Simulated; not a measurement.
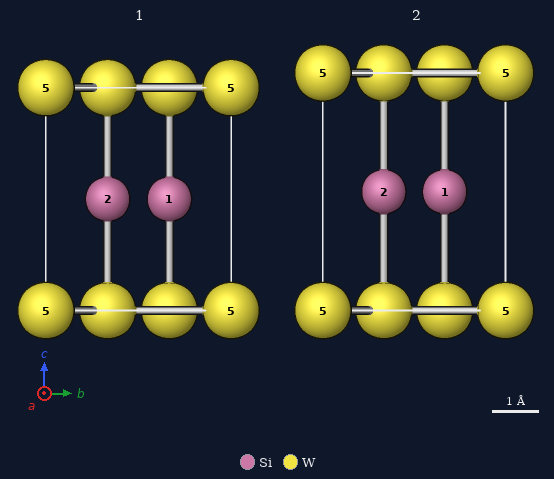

Two geometries of crystalline Si2W3 (a generated structure, set up in P6/mmm) (coarse preliminary run), drawn at one scale. One is the start of a relaxation, the other its converged end. A ball-and-stick model of the cell of the calculation, seen along the a axis.

Level of theory: DFT PBE, scalar-relativistic, plane waves, PAW. (plane-wave cutoff 420 eV; k-point mesh 6 × 6 × 4; occupations gaussian; smearing width 0.1 eV; no spin polarisation; cell and atoms relaxed; force threshold 0.04 eV/Å; at most 70 steps)

### Which geometry has the lower energy?

Structure 1 is the relaxed one. After 2 accepted moves (4 points after the start) the energy has fallen by 76.6 meV per atom. All forces vanish by symmetry, so only the cell relaxes. Pressure: −3.51 GPa at the start and 0.11 GPa at the end. The line search rejected the trial step at point 2 of the run, counted from 0. The SCF was repeated once at an unchanged geometry on a basis and grid sized afresh for the cell, which shifted the energy by 0.1 meV per atom at most. No atom moves by more than 0.005 Å relative to the cell. Cell: a = b 4.663 → 4.729 Å (+1.4 %), c 5.253 → 4.928 Å (−6.2 %). Volume −3.5 %. Among the contacts that change: Si–W 2.626 → 2.464 Å, W–W 2.692 → 2.730 Å. The space group stays P6/mmm (No. 191). Cost: 20 s on 1 thread of Intel(R) Xeon(R) Platinum 8259CL CPU @ 2.50GHz (Skylake/Cascade Lake), with other jobs on the host, peak memory 0.44 GiB.
